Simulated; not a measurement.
**LaNbO4: density, localisation and related maps**

The calculation's input:

```
crystal:
  lattice:
    - [2.7159354034, -2.7159354034, 5.8705766016]
    - [2.7159354034, -2.7159354034, -5.8705766016]
    - [5.4318708068, 5.4318708068, 0.0]
  atoms:
    - { symbol: Nb, position: [0.5, 0.0, 0.25] }
    - { symbol: Nb, position: [0.0, 0.5, 0.75] }
    - { symbol: Nb, position: [1.0, 0.0, 0.5] }
    - { symbol: Nb, position: [0.5, 0.5, 0.0] }
    - { symbol: La, position: [1.0, 0.5, 0.25] }
    - { symbol: La, position: [0.5, 1.0, 0.75] }
    - { symbol: La, position: [0.5, 0.5, 0.5] }
    - { symbol: La, position: [0.0, 0.0, 0.0] }
    - { symbol: O, position: [0.7869388486, 0.1169545616, 0.2061917637] }
    - { symbol: O, position: [0.2869388486, 0.6169545616, 0.7061917637] }
    - { symbol: O, position: [0.3830454384, 0.7130611514, 0.2938082363] }
    - { symbol: O, position: [0.8830454384, 0.2130611514, 0.7938082363] }
    - { symbol: O, position: [0.6288003798, 0.4588160928, 0.2019467051] }
    - { symbol: O, position: [0.1288003798, 0.9588160928, 0.7019467051] }
    - { symbol: O, position: [0.0411839072, 0.8711996202, 0.2980532949] }
    - { symbol: O, position: [0.5411839072, 0.3711996202, 0.7980532949] }
    - { symbol: O, position: [0.2130611514, 0.3830454384, 0.0438082363] }
    - { symbol: O, position: [0.7130611514, 0.8830454384, 0.5438082363] }
    - { symbol: O, position: [0.1169545616, 0.2869388486, 0.4561917637] }
    - { symbol: O, position: [0.6169545616, 0.7869388486, 0.9561917637] }
    - { symbol: O, position: [0.3711996202, 0.0411839072, 0.0480532949] }
    - { symbol: O, position: [0.8711996202, 0.5411839072, 0.5480532949] }
    - { symbol: O, position: [0.4588160928, 0.1288003798, 0.4519467051] }
    - { symbol: O, position: [0.9588160928, 0.6288003798, 0.9519467051] }
basis:
  ecutwfc: 420
  xc_grid: 2
kpoints:
  mp_grid: { grid: [2, 2, 2], shift: [0.5, 0.5, 0.5] }
hamiltonian:
  xc: pbe
scf:
  occupations: { method: gaussian, width: 0.02 }
output:
  forces: true
  stress: true
  eigenvalues: true
  write_density: true
  write_potential: true
  elf: true
  volumetric_format: npy
```

Launched as:

```sh
dft run input.yaml --threads 8 --pin off --max-ram 14336MiB --backend cpu --events-out ev --progress --plain --runs-dir out
```

Space group I4₁/a; a generated structure, not necessarily the stable one.

Level of theory: DFT PBE, scalar-relativistic, plane waves, PAW.

The density is the valence pseudo-density of a PAW calculation; it isn't the true density close to the nuclei.

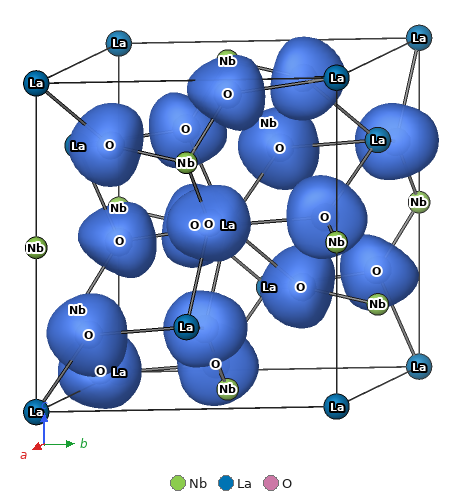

Figure 1. Isosurface of the ELF at 0.65 (blue), seen slightly off an axis. Core shells and regions of very low density are left out. Sticks mark near contacts.

### Identify the bonds, lone pairs and shells in this picture.

The ELF exceeds this value in 16 regions wrapped around O (the valence shell of each), counted in one cell of 24 atoms. Regions shared between cells count once. Along the contacts the grid gives the following. Nb–O (1.88 Å): the ELF peaks at about 0.80 in the valence shell of O, 0.6 Å from its nucleus, and drops to about 0.30 between the two atoms. La–O (2.52 Å): the ELF is about 0.20 at the midpoint (a largely ionic contact).

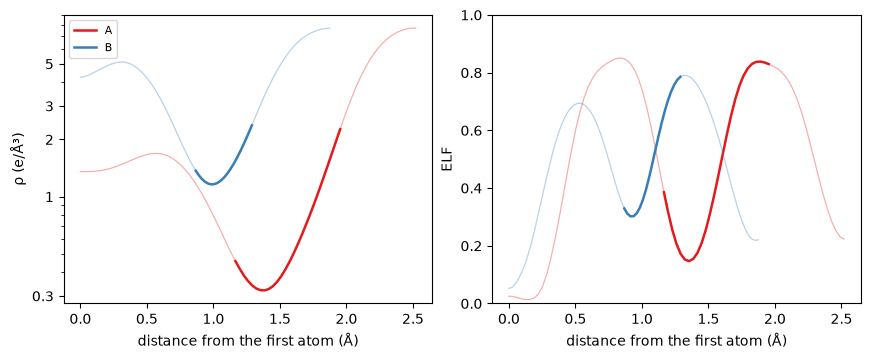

Figure 2. Valence electron density and ELF along straight lines between neighbouring atoms. Thin, pale parts lie inside the atomic spheres.

### Which curve belongs to which contact (La–O and Nb–O)? The first atom named is at distance zero.

Curve A: La–O (2.52 Å): ρ is about 0.36 e/Å³ halfway, with its minimum of 0.32 e/Å³ about 1.4 Å from La; the ELF is about 0.20 at the midpoint (an ionic contact with no shared pair). Curve B: Nb–O (1.88 Å): ρ is about 1.2 e/Å³ halfway; the ELF peaks at about 0.80 in the valence shell of O, 0.6 Å from its nucleus, and drops to about 0.30 between the two atoms.

### Does the calculation give a band gap?

It is gapped, with a Kohn–Sham gap of 4.2 eV on the k-point mesh, an upper bound to the gap of this method.

Timing: the PBE single point behind this (24 atoms in its input) took 3.4 s (wall time) on 8 threads of Intel Xeon Platinum 8375C (Ice Lake). The host was shared, so the time is rough. The program was a development build.
